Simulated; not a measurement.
ScAlN2: GW calculation (part 1 of 2)

ScAlN2 (4 atoms in the cell), computed with G0W0 on HSE06, plane waves, PAW, no spin polarisation (unnamed code).

The structure was built on a prototype by a generator; it need not be a known phase. The geometry comes from this level: r2SCAN. It belongs to a series of runs on one base structure; here: starting point. Figures and captions count atoms from 1; the log counts them from 0 in places.

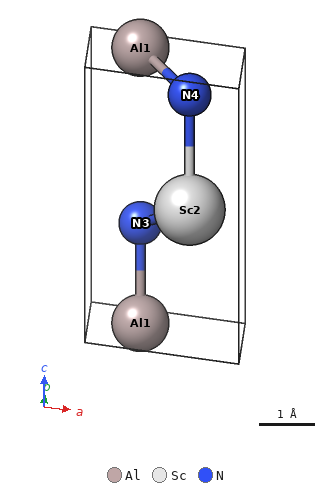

Figure 1. The structure as given in the input (ball-and-stick view of the cell of the calculation, seen at an oblique angle; atoms are numbered from 1 in the order of the input). Near neighbours in the crystal (not all of them lie inside the picture): Al has 4 N at 1.88 to 1.98 Å; Sc has 4 N at 2.02 to 2.16 Å; N has 1 Al at 1.88 Å and 3 Sc at 2.02 Å; N has 3 Al at 1.98 Å and 1 Sc at 2.16 Å.

Input
```yaml
crystal:
  lattice:
    - [3.3222976071, 0.0, 0.0]
    - [-1.6611488036, 2.8771941267, 0.0]
    - [0.0, 0.0, 5.1666431255]
  atoms:
    - { symbol: Al, position: [0.3333333333, 0.6666666667, -0.0010057898] }
    - { symbol: Sc, position: [0.6666666667, 0.3333333333, 0.4856997083] }
    - { symbol: "N", position: [0.3333333333, 0.6666666667, 0.3620601103] }
    - { symbol: "N", position: [0.6666666667, 0.3333333333, 0.9032459713] }
kpoints:
  mp_grid: { grid: [6, 6, 4] }
hamiltonian:
  xc: hse06
scf:
  occupations: { method: fixed }
gw:
  n_empty_bands: 185
  ecut_chi: 140
  qp_bands: [v2, c2]
  qp_kpoints: band_edges
  screening: { model: contour_deformation }
```

Launched with:
```bash
dft run input.yaml --threads 2 --pin off --max-ram 3686MiB --backend cpu --events-out ev --progress --plain --runs-dir out
```

Log
```
Engine: dft, aarch64-unknown-linux-gnu
Pseudopotentials: kind: paw
Pseudopotential: Al, paw, valence charge 3, recommended cutoff 420 eV (normal), Al.paw
Pseudopotential: Sc, paw, valence charge 11, recommended cutoff 420 eV (normal), Sc.paw
Pseudopotential: N, paw, valence charge 5, recommended cutoff 420 eV (normal), N.paw
Functional definition: HSE06
  parameter a = 0.25
  parameter omega = 0.11/bohr
  exchange = pbe_x - a*pbe_x_sr(omega) + a*exact_x_sr(omega)
  correlation = pbe_c
davidson cushion auto → on  (no smearing: the cushion is to keep the highest requested band from converging to the state above it; pin scf.eigensolver.cushion to override)
Crystal: 4 atoms, lattice volume = 49.387 Å³
Basis set: ecut = 420 eV, 965 PW (Γ)
Bands: 16, of which v1, the nominal top of the filled ones, is band 12 counted from 1 (11 counted from 0)
Symmetry: 6 space group operations
Space group: P3m1 (ITA 156), of the structure as read, at distance tolerance 3.7e-5 Å
k-points: 24 of 144 (time reversal used)
Non-local potential: Al, projectors of the file, l = 0: 2, l = 1: 2, l = 2: 1
Non-local potential: Sc, projectors of the file, l = 0: 3, l = 1: 2, l = 2: 3, l = 3: 1
Non-local potential: N, projectors of the file, l = 0: 2, l = 1: 2, l = 2: 1
PAW form: soft (Blöchl's): semilocal exchange-correlation on the pseudo side does not see the compensation charge
PAW frozen core: Al, regenerated for the run's functional, and the local potential with it (the file was generated under x = pbe(κ = 0.804, μ = 0.2195149727645171), c = pbe(β = 0.06672455060314922))
PAW frozen core: Sc, regenerated for the run's functional, and the local potential with it (the file was generated under x = pbe(κ = 0.804, μ = 0.2195149727645171), c = pbe(β = 0.06672455060314922))
PAW frozen core: N, regenerated for the run's functional, and the local potential with it (the file was generated under x = pbe(κ = 0.804, μ = 0.2195149727645171), c = pbe(β = 0.06672455060314922))
PAW one-centre angular grid: Al, 110 points (default); XC on 64 Gauss nodes
PAW one-centre angular grid: Sc, 590 points (default); XC on 64 Gauss nodes
PAW one-centre angular grid: N, 110 points (default); XC on 64 Gauss nodes
Initial density: superposition of atomic densities (neutral atoms: chi_scale 0, normalization atom), corrected by the library's trained network
Initial wavefunctions: pseudopotential atomic-orbital guess
Functional: x = pbe(κ = 0.804, μ = 0.2195149727645171), c = pbe(β = 0.06672455060314922), warm-up for x = pbe(κ = 0.804, μ = 0.2195149727645171) + 0.25 (exact − pbe) at short range (hse, ω = 0.20786987370883472 Å⁻¹), c = pbe(β = 0.06672455060314922); HSE06 as pw.x's `hse` composes it (authors' and Libxc's form: `xc: wpbeh`)
SCF iter   1: F=—  HF=-3446.984008 eV  |F-HF|=—  |Δ(HF+E_count)|=         —  Δρ=3.57e-3  dr2=9.39e-3  ethr=1.77e-3  ⟨swp⟩=5.3  Hψ=1790  notcnv=0
preconditioner: auto → none  [insulator: Δε(μ)=3.217 eV  Ē_g=9.652 eV  n_scr=8 (ndim 8)  ℏωp=21.1 eV  f_vac=0.000]
SCF iter   2: F=—  HF=-3446.984201 eV  |F-HF|=—  |Δ(HF+E_count)|=   1.92e-4  Δρ=3.18e-3  dr2=5.66e-3  ethr=3.91e-5  ⟨swp⟩=4.6  Hψ=1353  notcnv=0
iter 3 solved again at ethr=8.34e-7 eV; its pass at ethr=2.36e-5 eV (dr2=2.00e-4 eV) is discarded
SCF iter   3: F=-3446.983012 eV  HF=-3446.982988 eV  |F-HF|=2.44e-5  |Δ(HF+E_count)|=   1.21e-3  Δρ=8.29e-4  dr2=2.02e-4  ethr=8.34e-7  ⟨swp⟩=3.5  Hψ=2003  notcnv=0  defer=3
SCF 1 stopped early in 3 iterations: F = -3446.983012 eV  dr2 = 2.02e-4
  greatest PAW one-centre occupation: 0.998 electrons in one spin orbital (limit 2), on the Sc atom at site 1 (counted from 0), in its partial waves of l = 0
Initial density: handed on by an earlier stage of this run
Initial wavefunctions: those handed on with the density
Functional: x = pbe(κ = 0.804, μ = 0.2195149727645171) + 0.25 (exact − pbe) at short range (hse, ω = 0.20786987370883472 Å⁻¹), c = pbe(β = 0.06672455060314922); HSE06 as pw.x's `hse` composes it (authors' and Libxc's form: `xc: wpbeh`)
Exchange kernel: α = 0.2500, screened, ω = 0.2079 Å⁻¹, Wigner–Seitz truncation, v(0) = 1044.9915 eV·Å³, q-mesh 6×6×4, nearest image of the exchange supercell L = 19.93 Å, pair-density grid 18×18×25, without the augmentation charges, whose exchange is taken in its separable form by FFT convolution over the k-point mesh (sized by the pseudopotential files, 20×20×36 at the most), smooth part of the exact exchange by density-matrix convolution
Frozen-core exchange: fock
SCF iter   1: F=—  HF=-3447.674824 eV  |F-HF|=—  |Δ(HF+E_count)|=         —  Δρ=1.21e-2  dr2=1.21e-1  ethr=8.44e-6  ⟨swp⟩=8.0  Hψ=2177  notcnv=0
preconditioner: auto → none  [insulator: Δε(μ)=4.391 eV  Ē_g=11.792 eV  n_scr=8 (ndim 8)  ℏωp=21.1 eV  f_vac=0.000]
SCF iter   2: F=—  HF=-3447.645632 eV  |F-HF|=—  |Δ(HF+E_count)|=   2.92e-2  Δρ=8.36e-3  dr2=4.50e-2  ethr=8.44e-6  ⟨swp⟩=5.8  Hψ=1687  notcnv=0  defer=1
SCF iter   3: F=—  HF=-3447.636407 eV  |F-HF|=—  |Δ(HF+E_count)|=   9.23e-3  Δρ=2.41e-3  dr2=3.49e-3  ethr=8.44e-6  ⟨swp⟩=4.8  Hψ=1482  notcnv=0
SCF iter   4: F=—  HF=-3447.651562 eV  |F-HF|=—  |Δ(HF+E_count)|=   1.52e-2  Δρ=1.75e-3  dr2=2.12e-3  ethr=8.14e-6  ⟨swp⟩=4.0  Hψ=1329  notcnv=0
SCF iter   5: F=—  HF=-3447.650886 eV  |F-HF|=—  |Δ(HF+E_count)|=   6.77e-4  Δρ=4.06e-4  dr2=6.86e-5  ethr=8.14e-6  ⟨swp⟩=3.3  Hψ=1000  notcnv=0
SCF iter   6: F=—  HF=-3447.651165 eV  |F-HF|=—  |Δ(HF+E_count)|=   2.80e-4  Δρ=2.60e-4  dr2=3.31e-5  ethr=2.00e-7  ⟨swp⟩=4.5  Hψ=1369  notcnv=0
SCF iter   7: F=-3447.651155 eV  HF=-3447.651156 eV  |F-HF|=9.44e-7  |Δ(HF+E_count)|=   9.20e-6  Δρ=5.53e-5  dr2=1.76e-6  ethr=1.36e-7  ⟨swp⟩=3.0  Hψ=1040  notcnv=0
SCF 2 stopped early in 7 iterations: F = -3447.651155 eV  dr2 = 1.76e-6
hybrid outer 1: dexx = +1.803e-2 eV, tail = 3.09e-5 eV
Exchange kernel: α = 0.2500, screened, ω = 0.2079 Å⁻¹, Wigner–Seitz truncation, v(0) = 1044.9915 eV·Å³, q-mesh 6×6×4, nearest image of the exchange supercell L = 19.93 Å, pair-density grid 18×18×25, without the augmentation charges, whose exchange is taken in its separable form by FFT convolution over the k-point mesh (sized by the pseudopotential files, 20×20×36 at the most), smooth part of the exact exchange by density-matrix convolution
Frozen-core exchange: fock
SCF iter   1: F=—  HF=-3447.651032 eV  |F-HF|=—  |Δ(HF+E_count)|=         —  Δρ=6.36e-5  dr2=1.67e-6  ethr=6.44e-7  ⟨swp⟩=3.7  Hψ=1065  notcnv=0
preconditioner: auto → none  [insulator: Δε(μ)=4.473 eV  Ē_g=11.547 eV  n_scr=8 (ndim 8)  ℏωp=21.1 eV  f_vac=0.000]
iter 2 solved again at ethr=5.64e-10 eV; its pass at ethr=6.41e-9 eV (dr2=1.35e-7 eV) is discarded
SCF iter   2: F=—  HF=-3447.651032 eV  |F-HF|=—  |Δ(HF+E_count)|=   2.91e-7  Δρ=2.67e-5  dr2=1.97e-7  ethr=5.64e-10  ⟨swp⟩=2.1  Hψ=2154  notcnv=0
SCF iter   3: F=-3447.651033 eV  HF=-3447.651033 eV  |F-HF|=5.64e-8  |Δ(HF+E_count)|=   7.29e-7  Δρ=1.16e-5  dr2=7.11e-8  ethr=5.64e-10  ⟨swp⟩=5.1  Hψ=1336  notcnv=0  defer=15
SCF 3 converged in 3 iterations: F = -3447.651033 eV  dr2 = 7.11e-8
```

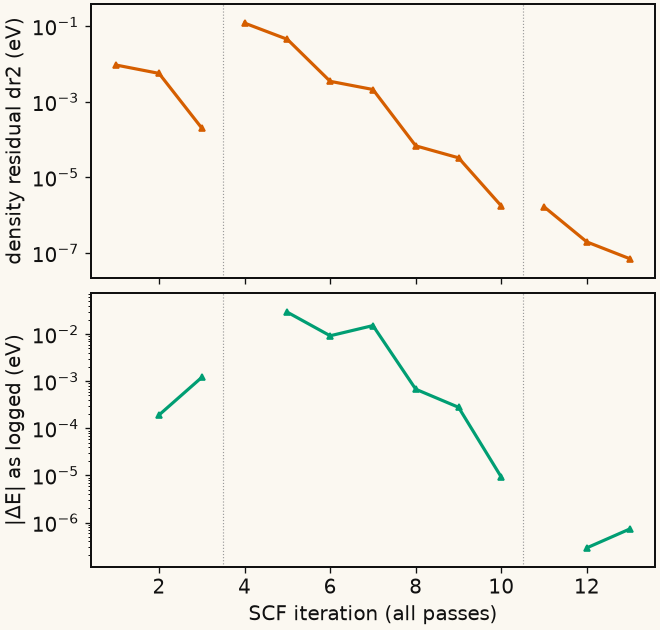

Figure 2. Convergence of the self-consistent field: density residual dr2 and size of the energy change against the SCF iteration. The run starts with a semilocal functional; after that each stretch between dotted lines is one SCF of the hybrid functional between two exact rebuilds of the exchange operator by the outer loop. Early passes are stopped at a loose threshold. The passes take 3, 7 and 3 iterations.

```
hybrid outer 2: dexx = +1.019e-6 eV, tail = 1.62e-7 eV, Δε = 1.62e-3 eV (about 1.22e-4 eV left of the loop's levels)
NSCF: frozen V_eff on 24 k-points
Exchange-term sweep: 0 of 24 (spin, k) points
Exchange-term sweep: 2 of 24 (spin, k) points
Exchange-term sweep: 3 of 24 (spin, k) points
Exchange-term sweep: 4 of 24 (spin, k) points
Exchange-term sweep: 5 of 24 (spin, k) points
Exchange-term sweep: 6 of 24 (spin, k) points
Exchange-term sweep: 8 of 24 (spin, k) points
Exchange-term sweep: 9 of 24 (spin, k) points
Exchange-term sweep: 10 of 24 (spin, k) points
Exchange-term sweep: 11 of 24 (spin, k) points
Exchange-term sweep: 12 of 24 (spin, k) points
Exchange-term sweep: 14 of 24 (spin, k) points
Exchange-term sweep: 15 of 24 (spin, k) points
Exchange-term sweep: 16 of 24 (spin, k) points
Exchange-term sweep: 17 of 24 (spin, k) points
Exchange-term sweep: 18 of 24 (spin, k) points
Exchange-term sweep: 20 of 24 (spin, k) points
Exchange-term sweep: 21 of 24 (spin, k) points
Exchange-term sweep: 22 of 24 (spin, k) points
Exchange-term sweep: 23 of 24 (spin, k) points
Exchange-term sweep: 24 of 24 (spin, k) points
G₀W₀ screening: q 1/24
G₀W₀ screening: q 2/24 (q-point 16)
G₀W₀ screening: q 3/24 (q-point 18)
G₀W₀ screening: q 4/24 (q-point 19)
G₀W₀ screening: q 5/24 (q-point 20)
G₀W₀ screening: q 6/24 (q-point 21)
G₀W₀ screening: q 7/24 (q-point 4)
G₀W₀ screening: q 8/24 (q-point 5)
G₀W₀ screening: q 9/24 (q-point 6)
G₀W₀ screening: q 10/24 (q-point 7)
G₀W₀ screening: q 11/24 (q-point 8)
G₀W₀ screening: q 12/24 (q-point 9)
G₀W₀ screening: q 13/24 (q-point 10)
G₀W₀ screening: q 14/24 (q-point 11)
G₀W₀ screening: q 15/24 (q-point 13)
G₀W₀ screening: q 16/24 (q-point 15)
G₀W₀ screening: q 17/24
G₀W₀ screening: q 18/24 (q-point 23)
G₀W₀ screening: q 19/24 (q-point 12)
G₀W₀ screening: q 20/24 (q-point 14)
G₀W₀ screening: q 21/24 (q-point 2)
G₀W₀ screening: q 22/24
G₀W₀ screening: q 23/24 (q-point 24)
G₀W₀ screening: q 24/24 (q-point 3)
G₀W₀ self-energy: k 1/21
G₀W₀ self-energy: k 2/21
G₀W₀ self-energy: k 3/21
G₀W₀ self-energy: k 4/21
G₀W₀ self-energy: k 5/21
G₀W₀ self-energy: k 6/21
G₀W₀ self-energy: k 7/21
G₀W₀ self-energy: k 8/21
G₀W₀ self-energy: k 9/21
G₀W₀ self-energy: k 10/21
G₀W₀ self-energy: k 11/21
G₀W₀ self-energy: k 12/21
G₀W₀ self-energy: k 13/21
G₀W₀ self-energy: k 14/21
G₀W₀ self-energy: k 15/21
G₀W₀ self-energy: k 16/21
G₀W₀ self-energy: k 17/21
G₀W₀ self-energy: k 18/21
G₀W₀ self-energy: k 19/21
G₀W₀ self-energy: k 20/21
G₀W₀ self-energy: k 21/21
hybrid SCF converged: 2 outer / 10 inner (+3 warm-up), last move |dexx| = 1.02e-6 eV, tail = 1.62e-7 eV
Stability not checked: this state was not tested for a lower state beside it, because the functional holds exact exchange (a hybrid, or Hartree-Fock), whose exchange loop this test does not read (fock_operator; see scf.lower_state_search)
Free energy (F): -3447.651033 eV
Frozen-core exchange: fock
Harris-Foulkes:  -3447.651033 eV  (|F-HF|=5.64e-8)
Internal energy: -3447.651033 eV  (E = F + TS)
E sigma→0 (E₀):  -3447.651033 eV
Fermi energy:    7.033469 eV
--- Per-component energies (eV) ---
  E_band       = -175.213659
  E_kinetic    = 554.437208
  E_local      = -1390.302070  (includes V_loc(G=0)·N_el)
  E_nonlocal   = 177.145754
  E_hartree    = 499.140685
  E_xc         = -216.518428
  E_vxc        = -252.976573  (∫ρ·V_xc dr)
  E_exx        = -65.292565  (= α·E_x^exact, valence–valence)
  E_paw        = -1663.293954  (= ΣΔE_a)
  E_vpaw       = -131.218595  (= ΣTr[D̂ρ^β])
  E_aug_tail   = 0.000198  (compensation charges beyond the density's cutoff)
  E_ewald      = -1342.716130
  E_core_change = -0.251731  (= ΣΔE_core)
  E_smearing   = -0.000000  (= −TS)
  E_closure    = -0.000000  (closes the sum)
  Σ components = -3447.651033   (vs F -3447.651033, Δ=-4.55e-13)
--- Band table (eV; the first three rows and the last of 24) ---
  k-point 0: bands = ["-43.3228", "-20.5317", "-20.3292", "-20.3292", "-8.0725", "-6.1321", "2.7998", "5.4090", "5.4090", "6.4297", "6.4297", "6.6927", "11.5066", "13.7750"]
  k-point 1: bands = ["-43.3228", "-20.5362", "-20.3291", "-20.3291", "-7.8789", "-6.3416", "2.9516", "5.3773", "5.3773", "6.0823", "6.4379", "6.4379", "12.2197", "13.9594"]
```

The unnamed-code run behind this (4 atoms in its input) took 6.7 min on 2 threads of Arm Neoverse V1, with a peak memory of 1.6 GiB. The host was shared with other jobs. The unnamed code was a development build.
